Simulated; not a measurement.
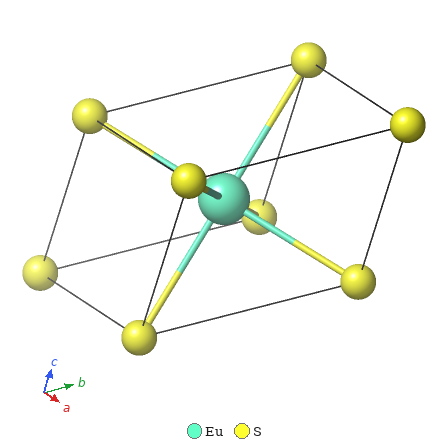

System: EuS, space group Fm-3m (No. 225) (cell built by us, not taken from a database). The picture shows the cell.

Structure:
```xyz
2
Lattice="0.0000 2.9785 2.9785 2.9785 0.0000 2.9785 2.9785 2.9785 0.0000" Properties=species:S:1:pos:R:3 pbc="T T T"
Eu    2.9785    2.9785    2.9785
S     0.0000    0.0000    0.0000
```

How it was computed, with an electronic-structure code: plane-wave density functional theory, PAW datasets, Gaussian smearing 0.05 eV: exchange couplings of a collinear magnet by the force theorem, energy is minus the sum of J e_i.e_j over ordered pairs of unit vectors (each pair twice, positive J parallel). Level: PBEsol+U, collinear spin. Hubbard U_eff: Eu 6 eV. The state reached is ferromagnetic.

```tsv
setting	value
PAW set	soft_2
wave cutoff	420 eV
k mesh	8×8×8
```

Predict the exchange couplings J of atom 1 (Eu) to its nearest 4 shells of magnetic neighbours. The cases: 4.21 Å; 5.96 Å; 7.30 Å; 8.42 Å.

The nearest shell has J = 0.534 meV, which favours parallel moments. The least value, −0.119 meV, is that of 5.96 Å, and the largest, 0.534 meV, that of 4.21 Å. The partner atom is 1 in every case.

| neighbour shell | exchange coupling J (meV) | number of such neighbours | partner atom |
| --- | --- | --- | --- |
| 4.21 Å | 0.534 | 12 | 1 |
| 5.96 Å | −0.119 | 6 | 1 |
| 7.30 Å | 0.002 | 24 | 1 |
| 8.42 Å | 0.007 | 12 | 1 |

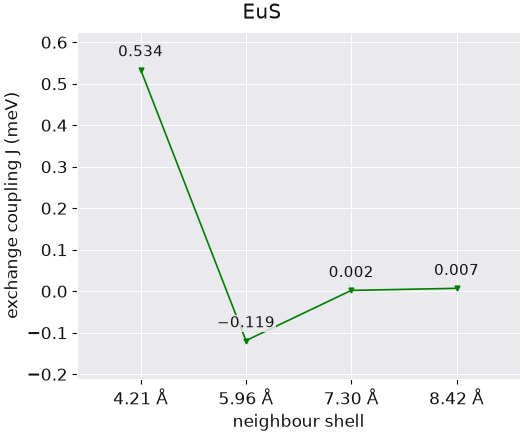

Note: no spin-orbit coupling, which matters for these elements; not tested for a lower state; state of the open shells carried from another run; the upper empty bands still move some couplings by over a tenth of the largest.

Cost: the run behind this (2 atoms in its input, 2 SCF iterations) took 51 s of wall time on 4 threads of Arm Neoverse V1, with a peak memory of 1.9 GiB. The command was `dft run input.yaml --threads 4 --pin off --max-ram 9216MiB --backend cpu --events-out ev --progress --plain --runs-dir out`. The host was shared with other jobs. The program was a development build.
